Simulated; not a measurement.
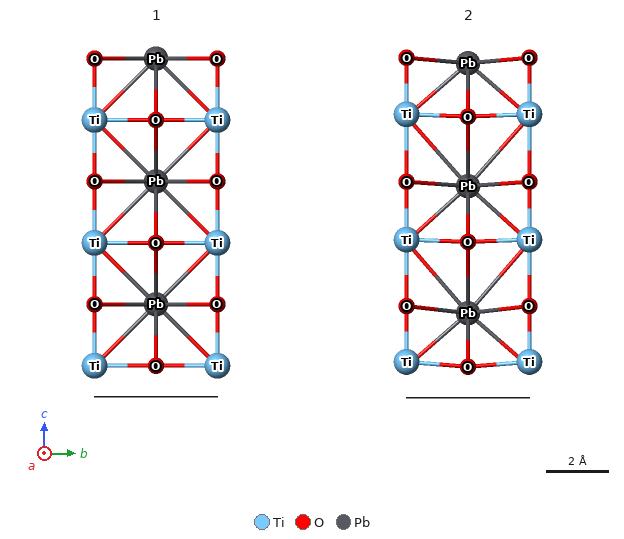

Two geometries of a slab of composition TiPbO$_{3}$ (cut from the Pm-3m phase), drawn at one scale. One is the start of a relaxation, the other its converged end. The picture is a ball-and-stick view of the 2 × 1 repeat of the cell, outlined in the plane, without the vacuum (origin shifted), seen along the a axis.

Level of theory: DFT PBE, scalar-relativistic, plane waves, PAW. Set-up: plane-wave cutoff 420 eV; k-point mesh 7 × 7 × 1; occupations gaussian; smearing width 0.05 eV; no spin polarisation; dipole correction; atoms relaxed in a fixed cell; force threshold 0.02 eV/Å; at most 60 steps.

Q: Which of the two is the end point?

A: Structure 2 is the relaxed one. The slab is the (1 0 0) face of TiPbO3. After 5 accepted moves (6 points after the start) the energy has fallen by 0.587 eV per cell of the calculation. The largest force component goes from 2.5 to 0.0033 eV/Å. The line search rejected the trial step at point 2 of the run, counted from 0. The largest move relative to the structure's centre is that of a Pb atom, 0.29 Å along the normal (−c). Largest moves by element: Pb 0.29 Å, Ti 0.18 Å, O 0.11 Å. The lattice vectors keep their values. Among the contacts that change: O–Pb 2.805 → 3.039 Å, O–Ti 1.983 → 2.177 Å, O–Pb 2.805 → 2.998 Å, O–Ti 1.983 → 1.802 Å. Bond angles that change, for instance: O–Ti–O 180.0° → 170.9°, Ti–O–Ti 180.0° → 170.9°, O–Ti–O 90.0° → 94.5°.

Run time: the PBE relaxation behind this (15 atoms in its input) took 2 min of wall time on 4 threads of Arm Neoverse V1, with a peak memory of 1.1 GiB. Launch command: `dft run input.yaml --threads 4 --pin off --max-ram 9216MiB --backend cpu --events-out ev --progress --plain --runs-dir out`. The host was shared, and the program was a development build.
